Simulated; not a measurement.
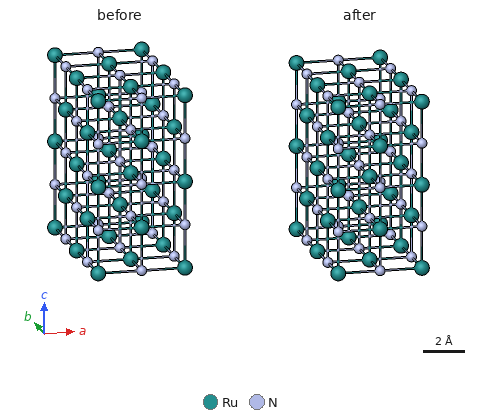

The structure of solid RuN (a generated structure, set up in Fm-3m) before (left) and after (right) a relaxation, at one scale.

A ball-and-stick model of the conventional cell (4 times the calculation's cell), repeated 1 × 2 × 2 with one cell outlined, seen slightly off an axis. Lengths and directions refer to the drawn axes.

Case: cell and atoms relaxed from a first guess.

These are results of an electronic-structure code, DFT, PBE, PAW with the program's default frozen-core files, scalar-relativistic, not measurements. Settings: plane-wave cutoff 420 eV; k-point mesh 14 × 14 × 14; occupations fermi dirac; smearing width 0.08 eV; no spin polarisation; cell and atoms relaxed; force threshold 0.005 eV/Å; at most 80 steps.

Summarise the run.

Answer. No atom moves by more than 0.005 Å relative to the cell. The drawn cell changes as follows: a = b = c 4.465 → 4.305 Å (−3.6 %); the volume changes by −10.3 %. Near-neighbour distances that change, for instance: N–Ru 2.232 → 2.153 Å. The space group stays Fm-3m (No. 225). After 4 accepted moves (6 points after the start) the energy has fallen by 101 meV per atom. All forces vanish by symmetry, so only the cell relaxes. Pressure: −25.33 GPa at the start and 0.00 GPa at the end. At 2 points the geometry stayed and the basis and grid were re-selected for the new cell (energy shift of 2.3 meV per atom at most each time).

Timing: the run behind this (2 atoms in its input) needed 11 s of wall time on one thread (processor not recorded). The program was a development build.
